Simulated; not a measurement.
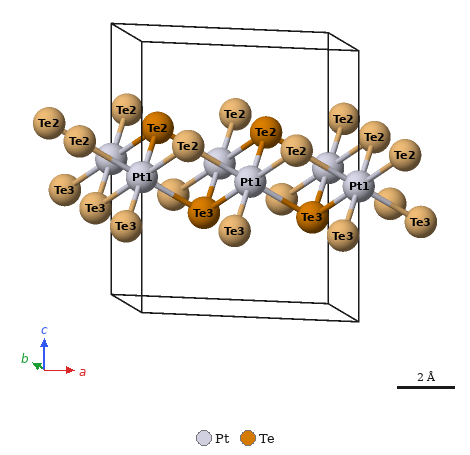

Fig. 1: The structure as given in the input (ball-and-stick view of the 2 × 1 repeat of the cell, with the vacuum cut short, seen slightly off an axis; neighbours outside the cell are drawn fainter; atoms are numbered from 1 in the order of the input).

# PtTe2: one change and its effect

System: PtTe2 (slab, 3 atoms in the cell).
Method of run 1: DFT, r2SCAN, plane waves, PAW, no spin polarisation.

The geometry comes from this level: r2SCAN. Text and figures count atoms from 1; the logs count them from 0 in places.

## The input, run 1
```yaml
crystal:
  lattice:
    - [3.98339531, 0.0, 0.0]
    - [-1.991697655, 3.4497215318, 0.0]
    - [0.0, 0.0, 30.5265875296]
  atoms:
    - { symbol: Pt, position: [0.0, 0.0, 0.2948249617] }
    - { symbol: Te, position: [0.3333333333, 0.6666666667, 0.340599299] }
    - { symbol: Te, position: [0.6666666667, 0.3333333333, 0.2490506245] }
  periodic: [true, true, false]
kpoints:
  mp_grid: { grid: [12, 12, 1] }
  band_path:
    path:
      - [0.0, 0.0, 0.0]
      - [0.5, 0.0, 0.0]
      - [0.3333333333, 0.3333333333, 0.0]
      - [0.242188, 0.242188, 0.0]
      - [0.2, 0.0, 0.0]
    npoints: 1
hamiltonian:
  xc: r2scan
scf:
  occupations: { method: fixed }
  n_extra_bands: 4
output:
  forces: true
  stress: true
  eigenvalues: true
```

Command:
```bash
dft run input.yaml --threads 2 --pin off --max-ram 2764MiB --backend cpu --events-out ev --progress --plain --runs-dir out
```

Hardware: 2 threads of Arm Neoverse V1, 24 GiB of memory available, shared host.

## Output, shortened to warnings, some set-up lines, iterations and results (run 1)
```
Basis set: ecut = 500 eV, 10713 PW (Γ), exchange–correlation on 120×120×900 points (64 copies of the dense FFT grid, shifted against one another)
Symmetry: 12 space group operations
k-points: 19 of 144
Initial density: superposition of atomic densities (neutral atoms: chi_scale 0, normalization atom), corrected by the library's trained network
[...]
SCF iter   1: F=—  HF=-26527.596241 eV  |F-HF|=—  |Δ(HF+E_count)|=         —  Δρ=2.38e-3  dr2=2.02e-2  dr2_τ=4.21e-2  ethr=1.77e-3  ⟨swp⟩=8.2  Hψ=2857  notcnv=0  defer=36
SCF iter   2: F=—  HF=-26527.627751 eV  |F-HF|=—  |Δ(HF+E_count)|=   3.15e-2  Δρ=1.98e-3  dr2=1.72e-2  dr2_τ=2.55e-3  ethr=4.04e-5  ⟨swp⟩=4.3  Hψ=1544  notcnv=0  defer=38
SCF iter   3: F=—  HF=-26527.626288 eV  |F-HF|=—  |Δ(HF+E_count)|=   1.46e-3  Δρ=1.02e-3  dr2=1.79e-3  dr2_τ=1.62e-4  ethr=3.44e-5  ⟨swp⟩=2.8  Hψ=815  notcnv=0  defer=38
SCF iter   4: F=—  HF=-26527.627619 eV  |F-HF|=—  |Δ(HF+E_count)|=   1.33e-3  Δρ=8.86e-5  dr2=2.68e-5  dr2_τ=7.67e-6  ethr=3.59e-6  ⟨swp⟩=3.2  Hψ=1123  notcnv=0  defer=38
SCF iter   5: F=—  HF=-26527.627700 eV  |F-HF|=—  |Δ(HF+E_count)|=   8.08e-5  Δρ=4.27e-5  dr2=3.44e-6  dr2_τ=3.11e-7  ethr=5.35e-8  ⟨swp⟩=3.8  Hψ=1410  notcnv=0  defer=38
SCF iter   6: F=—  HF=-26527.627705 eV  |F-HF|=—  |Δ(HF+E_count)|=   4.81e-6  Δρ=1.03e-5  dr2=5.03e-7  dr2_τ=7.52e-8  ethr=6.88e-9  ⟨swp⟩=2.6  Hψ=1099  notcnv=0  defer=38
SCF iter   7: F=-26527.627705 eV  HF=-26527.627705 eV  |F-HF|=3.95e-8  |Δ(HF+E_count)|=   4.97e-7  Δρ=1.91e-6  dr2=1.47e-8  dr2_τ=1.13e-9  ethr=2.00e-10  ⟨swp⟩=22.3  Hψ=4534  …
SCF 1 converged in 7 iterations: F = -26527.627705 eV  dr2 = 1.47e-8
NSCF: frozen V_eff on 5 k-points
SCF converged after 7 iterations
Free energy (F): -26527.627705 eV
Harris-Foulkes:  -26527.627705 eV  (|F-HF|=3.95e-8)
Internal energy: -26527.627705 eV  (E = F + TS)
E sigma→0 (E₀):  -26527.627705 eV
Fermi energy:    -4.929384 eV
--- Per-component energies (eV) ---
  E_band       = -1640.285169
  E_kinetic    = 998.495852
  E_local      = -106915.948055  (includes V_loc(G=0)·N_el)
  E_nonlocal   = -420.083603
  E_hartree    = 53152.407777
  E_xc         = -480.513914
  E_vxc        = -561.686655  (∫ρ·V_xc dr)
  E_paw        = -18853.302965  (= ΣΔE_a)
  E_vpaw       = -1081.667658  (= ΣTr[D̂ρ^β])
  E_aug_tail   = 0.000084  (compensation charges beyond the density's cutoff)
  E_vtau       = 35.798159  (kinetic-family band-sum trace: ∫τ·v_τ [+ j·A + Jᵃ·Aᵃ] dr)
  E_ewald      = 45990.978902
  E_core_change = 0.338216  (= ΣΔE_core)
  E_smearing   = -0.000000  (= −TS)
  E_closure    = -0.000000  (closes the sum)
  Σ components = -26527.627705   (vs F -26527.627705, Δ=0.00e0)
--- Forces (eV/Å), atoms counted from 1 ---
  atom   1  Pt     0.00000000    -0.00000000     0.00000000
  atom   2  Te     0.00000000    -0.00000000     0.00353034
  atom   3  Te    -0.00000000     0.00000000    -0.00353034
  max |Σ_I F_I| component: 1.30e-18 eV/Å
--- 2D stress c σ (N/m, compression-positive) ---
       -0.062862       0.000000       0.000000
       -0.000000      -0.062862       0.000000
        0.000000       0.000000       0.000000
  P = ½ c Tr σ = -0.0629 N/m
```

Run 2 used a changed input.

## The two runs side by side

```tsv
quantity	run 1	run 2
outcome	converged	converged
free energy per atom (eV)	−8842.5426	−8828.0032
gap on the mesh (eV)	0.86	0.71
largest force (eV/Å)	0.004	0.147
SCF iterations	7	7
irreducible k-points	19	19
plane waves at Γ	10713	8275
wall time (shared host)	26 s	10 s
```

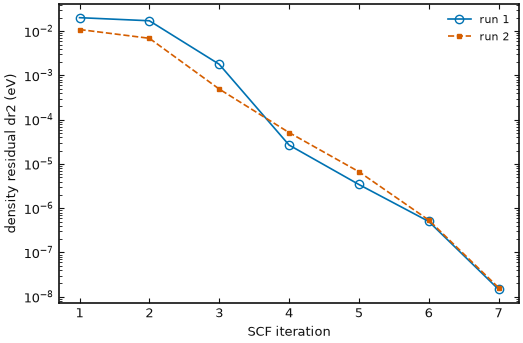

Fig. 2: Convergence of the two runs: density residual dr2 against the SCF iteration. Run 1 takes 7 iterations in all, and run 2 takes 7.

Which change of the input explains these differences?

The change (lines with − go, lines with + come):
```diff
-  xc: r2scan
+  xc: pbe
```

The total energies belong to different methods, so their difference says nothing on which is more stable or more accurate. The gap on the mesh goes from 0.86 to 0.71 eV. The largest force goes from 0.004 to 0.147 eV/Å. The functional changes from r2SCAN to PBE. The number of SCF iterations is the same. The default cutoff goes from 500 to 420 eV with the change. The plane waves at Γ go from 10713 to 8275. On the same kind of shared host run 2 took about 0.39 times as long.

## Output, shortened to warnings, some set-up lines, iterations and results (run 2)
```
Basis set: ecut = 420 eV, 8275 PW (Γ), exchange–correlation on 54×54×432 points (8 copies of the dense FFT grid, shifted against one another)
Symmetry: 12 space group operations
k-points: 19 of 144
Initial density: superposition of atomic densities (neutral atoms: chi_scale 0, normalization atom), corrected by the library's trained network
[...]
SCF iter   1: F=—  HF=-26484.010935 eV  |F-HF|=—  |Δ(HF+E_count)|=         —  Δρ=1.60e-3  dr2=1.09e-2  ethr=1.77e-3  ⟨swp⟩=7.9  Hψ=2815  notcnv=0  defer=36
SCF iter   2: F=—  HF=-26484.009887 eV  |F-HF|=—  |Δ(HF+E_count)|=   1.05e-3  Δρ=9.07e-4  dr2=6.91e-3  ethr=2.17e-5  ⟨swp⟩=4.7  Hψ=1597  notcnv=0  defer=38
SCF iter   3: F=—  HF=-26484.009070 eV  |F-HF|=—  |Δ(HF+E_count)|=   8.17e-4  Δρ=4.40e-4  dr2=4.93e-4  ethr=1.38e-5  ⟨swp⟩=3.1  Hψ=823  notcnv=0  defer=38
SCF iter   4: F=—  HF=-26484.009374 eV  |F-HF|=—  |Δ(HF+E_count)|=   3.04e-4  Δρ=1.17e-4  dr2=5.13e-5  ethr=9.87e-7  ⟨swp⟩=3.0  Hψ=972  notcnv=0  defer=38
SCF iter   5: F=—  HF=-26484.009526 eV  |F-HF|=—  |Δ(HF+E_count)|=   1.52e-4  Δρ=3.67e-5  dr2=6.69e-6  ethr=1.03e-7  ⟨swp⟩=3.6  Hψ=1182  notcnv=0  defer=38
SCF iter   6: F=—  HF=-26484.009527 eV  |F-HF|=—  |Δ(HF+E_count)|=   8.03e-7  Δρ=9.17e-6  dr2=5.41e-7  ethr=1.34e-8  ⟨swp⟩=2.8  Hψ=910  notcnv=0  defer=38
SCF iter   7: F=-26484.009527 eV  HF=-26484.009527 eV  |F-HF|=2.50e-8  |Δ(HF+E_count)|=   2.17e-7  Δρ=1.76e-6  dr2=1.61e-8  ethr=2.00e-10  ⟨swp⟩=20.7  Hψ=4344  notcnv=0
SCF 1 converged in 7 iterations: F = -26484.009527 eV  dr2 = 1.61e-8
NSCF: frozen V_eff on 5 k-points
SCF converged after 7 iterations
Free energy (F): -26484.009527 eV
Harris-Foulkes:  -26484.009527 eV  (|F-HF|=2.50e-8)
Internal energy: -26484.009527 eV  (E = F + TS)
E sigma→0 (E₀):  -26484.009527 eV
Fermi energy:    -4.701366 eV
--- Per-component energies (eV) ---
  E_band       = -1594.637121
  E_kinetic    = 999.535318
  E_local      = -106914.361144  (includes V_loc(G=0)·N_el)
  E_nonlocal   = -421.741588
  E_hartree    = 53151.469441
  E_xc         = -510.642134
  E_vxc        = -511.434544  (∫ρ·V_xc dr)
  E_paw        = -18779.248157  (= ΣΔE_a)
  E_vpaw       = -1049.585938  (= ΣTr[D̂ρ^β])
  E_aug_tail   = -0.000167  (compensation charges beyond the density's cutoff)
  E_ewald      = 45990.978902
  E_smearing   = -0.000000  (= −TS)
  E_closure    = -0.000000  (closes the sum)
  Σ components = -26484.009527   (vs F -26484.009527, Δ=0.00e0)
--- Forces (eV/Å), atoms counted from 1 ---
  atom   1  Pt     0.00000000     0.00000000     0.00000000
  atom   2  Te     0.00000000    -0.00000000     0.14711001
  atom   3  Te    -0.00000000     0.00000000    -0.14711001
  max |Σ_I F_I| component: 4.34e-19 eV/Å
--- 2D stress c σ (N/m, compression-positive) ---
        1.197018       0.000000       0.000000
        0.000000       1.197018       0.000000
        0.000000       0.000000       0.000000
  P = ½ c Tr σ = 1.1970 N/m
```

For both runs: Spin–orbit coupling is left out, which matters for Pt.
